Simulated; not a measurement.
Geometry relaxation of La$_{5}$O (part 1 of 2)

- system: La$_{5}$O (P-62m, 6 atoms in the cell)
- method: DFT PBE, scalar-relativistic, plane waves, PAW, no spin polarisation

The structure was made by a generator, so it may or may not be a known phase. Figures and captions count atoms from 1; the log counts them from 0 in places.

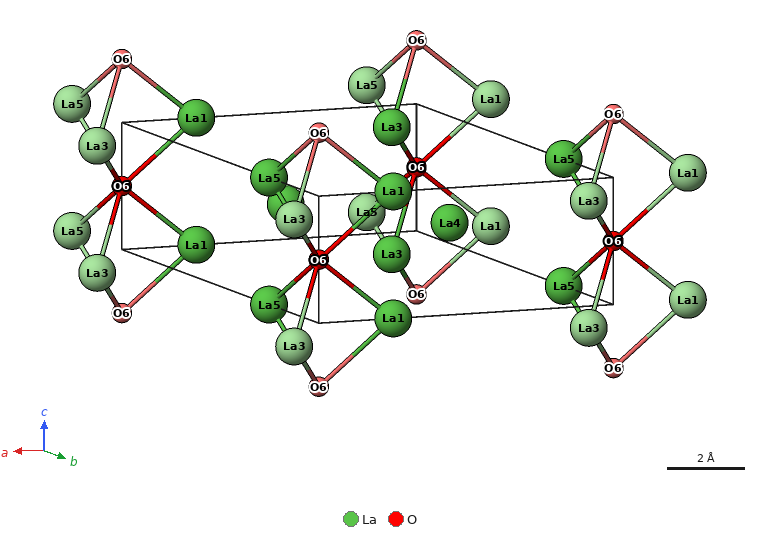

Figure 1. The starting structure (ball-and-stick view of the cell of the calculation, seen at an oblique angle; neighbours outside the cell are drawn fainter; atoms are numbered from 1 in the order of the input). An atom can appear more than once, as a periodic image.

Summary

```csv
quantity,value
outcome,converged
space group (tolerance 0.01 Å),P-62m (189)
electrons treated,61
free energy,−31817.8611 eV
Fermi energy,11.492 eV
gap on the k-point mesh,none (metallic)
pressure,−0.01 GPa
final volume,183.91 Å³
largest force (length of the vector) at the end,0.002 eV/Å
final cell,"a = 7.787 Å, b = 7.787 Å, c = 3.502 Å, α = 90.00°, β = 90.00°, γ = 120.00°"
hardware,"1 thread of Intel Xeon @ 2.50GHz (Skylake/Cascade Lake), 189 GiB of memory available, shared host"
wall time,3.9 min
peak memory,0.59 GiB
```

Notes

The cell holds an odd number of electrons but the run has no spin polarisation.

Input
```yaml
crystal:
  lattice:
    - [7.7966179823, 3.3e-09, 0.0]
    - [-3.898308994, 6.7520692346, 0.0]
    - [0.0, 0.0, 3.4893289065]
  atoms:
    - { symbol: La, position: [0.747325091, 0.0, 0.0] }
    - { symbol: La, position: [0.6666666667, 0.3333333333, 0.5] }
    - { symbol: La, position: [0.252674909, 0.252674909, 0.0] }
    - { symbol: La, position: [0.3333333333, 0.6666666667, 0.5] }
    - { symbol: La, position: [0.0, 0.747325091, 0.0] }
    - { symbol: O, position: [0.0, 0.0, 0.5] }
basis:
  ecutwfc: 420
kpoints:
  mp_grid: { grid: [6, 6, 12] }
hamiltonian:
  xc: pbe
scf:
  occupations: { method: gaussian, width: 0.1 }
output:
  forces: true
  stress: true
  eigenvalues: true
  write_density: true
  write_potential: true
  elf: true
  volumetric_format: npy
relax:
  adjacent_minimum: "off"
  f_tol: 0.01
  max_steps: 80
  cell: { stress_tol: 0.05 }
```

Launched with:
```bash
dft run input.yaml --threads 1 --pin off --max-ram 2560MiB --backend cpu --events-out ev --progress --plain --runs-dir out
```

Output
```
Engine: dft, x86_64-unknown-linux-gnu
Pseudopotentials: kind: paw
Pseudopotential: La, paw, valence charge 11, recommended cutoff 420 eV (normal), La.paw
Pseudopotential: O, paw, valence charge 6, recommended cutoff 420 eV (normal), O.paw
Functional definition: PBE
  parameter kappa = 0.804
  parameter beta = 0.06672455060314922
  exchange = pbe_x(kappa = kappa, mu = beta*pi^2/3)
  correlation = pbe_c(beta = beta)
Crystal: 6 atoms, lattice volume = 183.690 Å³
Basis set: ecut = 420 eV, 3629 PW (Γ), exchange–correlation on 108×108×48 points (8 copies of the dense FFT grid, shifted against one another)
Bands: 37, of which v1, the nominal top of the filled ones, is band 31 counted from 1 (30 counted from 0)
Symmetry: 12 space group operations
Space group: P-62m (ITA 189), of the structure as read, at distance tolerance 5.7e-5 Å
k-points: 49 of 432 (time reversal used)
Non-local potential: La, projectors of the file, l = 0: 3, l = 1: 2, l = 2: 2, l = 3: 3
Non-local potential: O, projectors of the file, l = 0: 2, l = 1: 2, l = 2: 1
PAW form: soft (Blöchl's): semilocal exchange-correlation on the pseudo side does not see the compensation charge
PAW one-centre angular grid: La, 590 points (default); XC on 64 Gauss nodes
PAW one-centre angular grid: O, 110 points (default); XC on 64 Gauss nodes
Initial density: superposition of atomic densities (neutral atoms: chi_scale 0, normalization atom), corrected by the library's trained network
Initial wavefunctions: pseudopotential atomic-orbital guess
Functional: x = pbe(κ = 0.804, μ = 0.2195149727645171), c = pbe(β = 0.06672455060314922)
SCF iter   1: F=—  HF=-31817.869517 eV  |F-HF|=—  |Δ(HF+E_count)|=         —  Δρ=5.60e-3  dr2=6.39e-2  ethr=1.77e-3  ⟨swp⟩=5.7  Hψ=9020  notcnv=0
preconditioner: auto → Kerker (q_TF=auto, 2.270 Å⁻¹)  [metal: Δε(μ)=0.007 eV  Ē_g=11.470 eV  σ=0.100 eV  W_gap=0.04  n_scr=32 (ndim 8)  ℏωp=19.2 eV  f_vac=0.000  D(μ)=9.58/eV (n_scr^D=98)]
SCF iter   2: F=—  HF=-31817.861251 eV  |F-HF|=—  |Δ(HF+E_count)|=   8.27e-3  Δρ=2.98e-3  dr2=1.38e-2  ethr=1.05e-4  ⟨swp⟩=3.0  Hψ=3816  notcnv=0  defer=18
SCF iter   3: F=—  HF=-31817.860441 eV  |F-HF|=—  |Δ(HF+E_count)|=   8.10e-4  Δρ=1.47e-3  dr2=4.28e-3  ethr=2.26e-5  ⟨swp⟩=2.0  Hψ=2822  notcnv=0  defer=18
SCF iter   4: F=—  HF=-31817.860414 eV  |F-HF|=—  |Δ(HF+E_count)|=   2.69e-5  Δρ=3.32e-4  dr2=2.34e-4  ethr=7.02e-6  ⟨swp⟩=2.2  Hψ=3015  notcnv=0  defer=18
SCF iter   5: F=—  HF=-31817.860445 eV  |F-HF|=—  |Δ(HF+E_count)|=   3.16e-5  Δρ=8.54e-5  dr2=1.77e-5  ethr=3.84e-7  ⟨swp⟩=2.8  Hψ=2995  notcnv=0  defer=18
SCF iter   6: F=—  HF=-31817.860623 eV  |F-HF|=—  |Δ(HF+E_count)|=   1.78e-4  Δρ=2.55e-5  dr2=3.42e-6  ethr=2.90e-8  ⟨swp⟩=2.8  Hψ=3429  notcnv=0  defer=18
SCF iter   7: F=—  HF=-31817.860623 eV  |F-HF|=—  |Δ(HF+E_count)|=  9.79e-10  Δρ=9.05e-6  dr2=3.04e-7  ethr=5.60e-9  ⟨swp⟩=2.0  Hψ=2122  notcnv=0  defer=18
SCF iter   8: F=-31817.860623 eV  HF=-31817.860623 eV  |F-HF|=3.78e-10  |Δ(HF+E_count)|=   1.44e-8  Δρ=2.21e-6  dr2=1.22e-8  ethr=1.64e-10  ⟨swp⟩=16.1  Hψ=14785  notcnv=0
SCF 1 converged in 8 iterations: F = -31817.860623 eV  dr2 = 1.22e-8
  greatest PAW one-centre occupation: 0.973 electrons in one spin orbital (limit 2), on the La atom at site 3 (counted from 0), in its partial waves of l = 0
relax step   1: F+E_penalty+E_count = -31817.86062338 eV  Δ(F+E_penalty+E_count) = +0.000e0 eV  max|allowed force component| = 1.328e-3 eV/Å  Δτ_max = 0.0000 Å  P = +0.052 GPa  Ω = 183.690 Å³  (8 SCF iters, dr2 threshold 1.00e-7 eV, accepted)
Crystal: 6 atoms, lattice volume = 183.914 Å³
Basis set: ecut = 420 eV, 3617 PW (Γ), exchange–correlation on 108×108×48 points (8 copies of the dense FFT grid, shifted against one another)
Initial density: handed on by an earlier stage of this run
Initial wavefunctions: those handed on with the density
iter 1 solved again at ethr=2.16e-6 eV; its pass at ethr=3.10e-3 eV (dr2=1.32e-3 eV) is discarded
SCF iter   1: F=—  HF=-31817.861132 eV  |F-HF|=—  |Δ(HF+E_count)|=         —  Δρ=4.99e-4  dr2=1.70e-3  ethr=2.16e-6  ⟨swp⟩=3.4  Hψ=10535  notcnv=0
preconditioner: auto → Kerker (q_TF=auto, 2.270 Å⁻¹)  [metal: Δε(μ)=0.009 eV  Ē_g=11.803 eV  σ=0.100 eV  W_gap=0.05  n_scr=32 (ndim 8)  ℏωp=19.6 eV  f_vac=0.000  D(μ)=9.62/eV (n_scr^D=98)]
SCF iter   2: F=—  HF=-31817.860907 eV  |F-HF|=—  |Δ(HF+E_count)|=   2.25e-4  Δρ=2.90e-4  dr2=4.87e-4  ethr=2.16e-6  ⟨swp⟩=1.7  Hψ=1886  notcnv=0
SCF iter   3: F=—  HF=-31817.860809 eV  |F-HF|=—  |Δ(HF+E_count)|=   9.79e-5  Δρ=8.75e-5  dr2=2.20e-5  ethr=7.99e-7  ⟨swp⟩=2.3  Hψ=2615  notcnv=0
SCF iter   4: F=—  HF=-31817.860994 eV  |F-HF|=—  |Δ(HF+E_count)|=   1.85e-4  Δρ=8.93e-5  dr2=1.26e-5  ethr=3.60e-8  ⟨swp⟩=2.0  Hψ=3140  notcnv=0
SCF iter   5: F=—  HF=-31817.860992 eV  |F-HF|=—  |Δ(HF+E_count)|=   2.08e-6  Δρ=2.19e-5  dr2=9.05e-7  ethr=2.07e-8  ⟨swp⟩=2.0  Hψ=2964  notcnv=0
SCF iter   6: F=-31817.860992 eV  HF=-31817.860992 eV  |F-HF|=7.37e-9  |Δ(HF+E_count)|=   5.83e-8  Δρ=4.92e-6  dr2=4.24e-8  ethr=1.81e-10  ⟨swp⟩=11.4  Hψ=16411  notcnv=0
SCF 2 converged in 6 iterations: F = -31817.860992 eV  dr2 = 4.24e-8
relax step   2: F+E_penalty+E_count = -31817.86099177 eV  Δ(F+E_penalty+E_count) = -3.684e-4 eV  max|allowed force component| = 1.674e-3 eV/Å  Δτ_max = 0.0009 Å  P = -0.015 GPa  Ω = 183.914 Å³  energy of the carried Pulay correction = -8.245e-5 eV  (6 SCF iters, dr2 threshold 1.11e-7 eV, accepted)
Initial wavefunctions: pseudopotential atomic-orbital guess (no wavefunctions were taken with the density)
iter 1 solved again at ethr=1.54e-7 eV; its pass at ethr=3.10e-3 eV (dr2=9.42e-5 eV) is discarded
SCF iter   1: F=—  HF=-31817.860881 eV  |F-HF|=—  |Δ(HF+E_count)|=         —  Δρ=1.40e-5  dr2=6.33e-8  ethr=1.54e-7  ⟨swp⟩=5.3  Hψ=15133  notcnv=0
preconditioner: auto → Kerker (q_TF=auto, 2.270 Å⁻¹)  [metal: Δε(μ)=0.011 eV  Ē_g=11.801 eV  σ=0.100 eV  W_gap=0.06  n_scr=32 (ndim 8)  ℏωp=19.6 eV  f_vac=0.000  D(μ)=9.59/eV (n_scr^D=98)]
SCF iter   2: F=—  HF=-31817.861068 eV  |F-HF|=—  |Δ(HF+E_count)|=   1.88e-4  Δρ=7.42e-6  dr2=2.87e-8  ethr=1.04e-10  ⟨swp⟩=3.1  Hψ=3865  notcnv=0
SCF iter   3: F=—  HF=-31817.861069 eV  |F-HF|=—  |Δ(HF+E_count)|=   2.09e-7  Δρ=2.46e-6  dr2=7.77e-9  ethr=4.71e-11  ⟨swp⟩=2.0  Hψ=2760  notcnv=0
SCF iter   4: F=—  HF=-31817.861069 eV  |F-HF|=—  |Δ(HF+E_count)|=   1.35e-8  Δρ=1.28e-6  dr2=2.71e-9  ethr=1.27e-11  ⟨swp⟩=2.0  Hψ=3080  notcnv=0
SCF iter   5: F=—  HF=-31817.861069 eV  |F-HF|=—  |Δ(HF+E_count)|=  7.28e-11  Δρ=3.43e-7  dr2=2.24e-10  ethr=4.44e-12  ⟨swp⟩=2.0  Hψ=2964  notcnv=0
SCF iter   6: F=-31817.861069 eV  HF=-31817.861069 eV  |F-HF|=3.64e-12  |Δ(HF+E_count)|=  1.09e-10  Δρ=6.32e-8  dr2=1.58e-11  ethr=1.00e-12  ⟨swp⟩=8.1  Hψ=10046  notcnv=0
SCF 3 converged in 6 iterations: F = -31817.861069 eV  dr2 = 1.58e-11
relax step   3: F+E_penalty+E_count = -31817.86106853 eV  Δ(F+E_penalty+E_count) = -7.676e-5 eV  max|allowed force component| = 1.708e-3 eV/Å  Δτ_max = 0.0000 Å  P = -0.014 GPa  Ω = 183.914 Å³  stress off target by 1.84e-2 GPa  SCF on the basis re-selected at this cell (its energy is not comparable with the rows above)  (6 SCF iters)
```

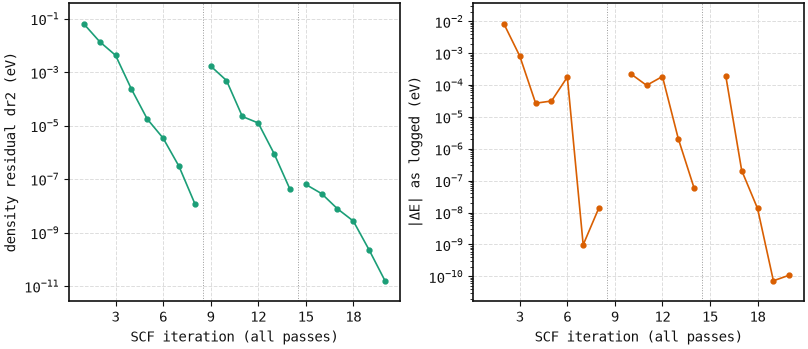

Figure 2. Convergence of the self-consistent field: density residual dr2 and size of the energy change against the SCF iteration. The dotted lines part the SCF passes of the relaxation: geometry steps, rejected trials and re-solves on a re-selected basis. The passes take 8, 6 and 6 iterations.

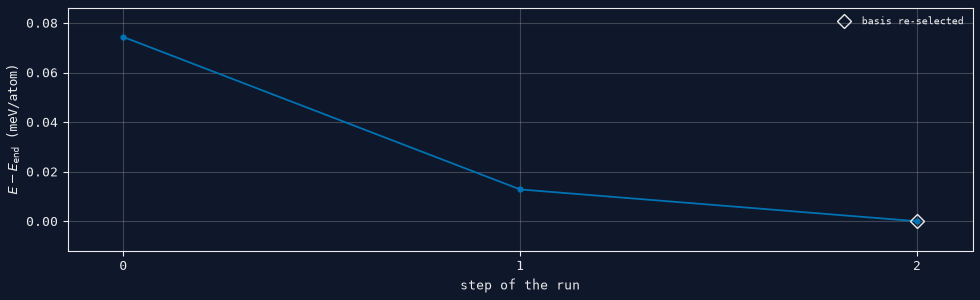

Figure 3. Progress of the relaxation, step by step (the first geometry is step 0 here and step 1 in the log). No atom moves by more than 0.005 Å relative to the cell. Over 1 geometry step the energy falls by 0.1 meV per atom. Largest force component: 0.0013 eV/Å at the start, 0.0017 eV/Å at the end. Pressure: 0.05 GPa at the start and −0.01 GPa at the end. A last SCF at the same geometry on a re-selected plane-wave basis shifts the energy by next to nothing (0.0 meV per atom).

```
basis re-selected at this cell: Δ(F+E_penalty+E_count) = -7.676e-5 eV, ΔP = +0.001 GPa vs the last step (what re-selecting the basis moved, of the pressure what is left beyond the Pulay correction that the steps carried, after the strain that the cell walked since its last selection, with what the two solves' SCF thresholds leave and, on support functions, any second-order correction that the steps lacked; it is no measure of the basis error at this ecutwfc). This SCF's stress stands 1.84e-2 GPa from its target on what of the cell is left free (relax.cell.stress_tol is 5.00e-2 GPa) and its largest allowed force component is 1.71e-3 eV/Å (relax.f_tol is 1.00e-2 eV/Å): within both
SCF converged after 6 iterations
Free energy (F): -31817.861069 eV
Harris-Foulkes:  -31817.861069 eV  (|F-HF|=3.64e-12)
Internal energy: -31817.813127 eV  (E = F + TS)
E sigma→0 (E₀):  -31817.837098 eV
Entropy (-TS):   -0.047941 eV (-7.990 meV/atom)
Fermi energy:    11.492075 eV
```
